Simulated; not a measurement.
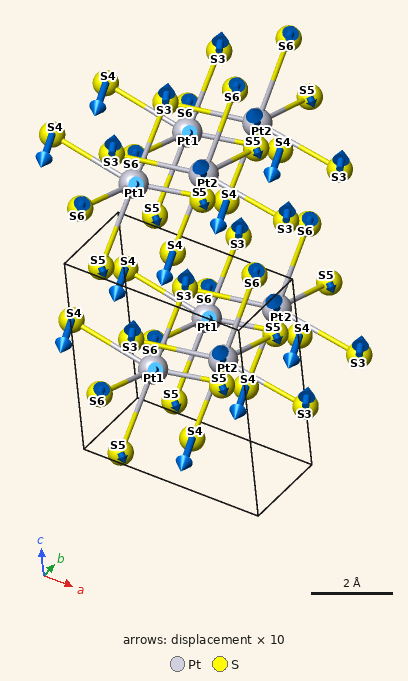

This is a relaxation of a crystal of PtS₂ (built on the TiO2-15 type type). The starting structure is drawn; blue arrows show the displacements (the part carried along by the change of the cell is left out), 10 times their true length.

A ball-and-stick model of the cell of the calculation, repeated 1 × 2 × 2 with one cell outlined, seen slightly off an axis.

Case: shaken.

Level of theory: DFT, PBEsol, plane waves, PAW.

The input:
```yaml
crystal:
  lattice:
    - [3.3760070568, -3.2451128522, 0.3037952883]
    - [3.4065411794, 3.2764592617, 0.2971824403]
    - [-2.7890148104, -0.0186676963, 4.8258792]
  atoms:
    - { symbol: Pt, position: [0.1671287331, 0.8406679306, 0.2584170232] }
    - { symbol: Pt, position: [0.8332546416, 0.1560674311, 0.7387031375] }
    - { symbol: S, position: [0.3427823479, 0.0261405528, 0.7078090634] }
    - { symbol: S, position: [0.6593681785, 0.9860541043, 0.3000747115] }
    - { symbol: S, position: [0.9865882752, 0.6559686321, 0.7952219082] }
    - { symbol: S, position: [0.0119231297, 0.3314503199, 0.2093311327] }
kpoints:
  mp_grid: { grid: [4, 4, 4] }
hamiltonian:
  xc: pbesol
scf:
  occupations: { method: fermi_dirac, width: 0.05 }
relax:
  f_tol: 0.01
  cell: {}
  max_steps: 120
```

Launched with:
```bash
dft run input.yaml --threads 2 --pin off --max-ram 2211MiB --backend cpu --events-out ev --progress --plain --runs-dir out
```

> Atoms of which element are displaced furthest, and by how much?

Sulfur: up to 0.13 Å, against 0.07 Å for platinum.

> What did the optimiser do to the structure, and how much energy did it gain?

The largest move relative to the cell is that of S4, 0.13 Å along [0 −3 −1]. Largest moves by element: S 0.13 Å, Pt 0.07 Å. The volume changes by +0.6 %, with a 4.693 → 4.842 Å (+3.2 %), b 4.736 → 4.602 Å (−2.8 %), c 5.574 → 5.706 Å (+2.4 %), α 107.9° → 110.1°, β 107.6° → 108.3°, γ 87.5° → 88.5°. Some distances before and after: Pt2–S4 2.221 → 2.323 Å, Pt1–S6 2.459 → 2.368 Å, Pt2–S5 2.530 → 2.452 Å, Pt2–S3 2.486 → 2.549 Å. Among the angles between lasting bonds that change: S4–Pt1–S4 148.8° → 158.4°, Pt1–S4–Pt1 148.8° → 158.4°, S4–Pt1–S6 88.1° → 94.7°. The space group (tolerance 0.01 Å) goes from P1 (No. 1) to P-1 (No. 2). The energy falls by 0.215 eV per cell of the calculation in 10 accepted moves (12 points after the start). Largest force component: 1.9 eV/Å at the start, 0.0022 eV/Å at the end. Pressure: 2.32 GPa at the start and 0.01 GPa at the end. The line search rejected the trial step at point 10 of the run, counted from 0. At 1 point the geometry stayed and the basis and grid were re-selected for the new cell (energy shift of 0.1 meV per cell of the calculation at most each time).

Timing: the PBEsol relaxation behind this (6 atoms in its input) took 71 s of wall time on 2 threads of Arm Neoverse V1, with a peak memory of 0.4 GiB. The host was shared with other jobs. The program was a development build.
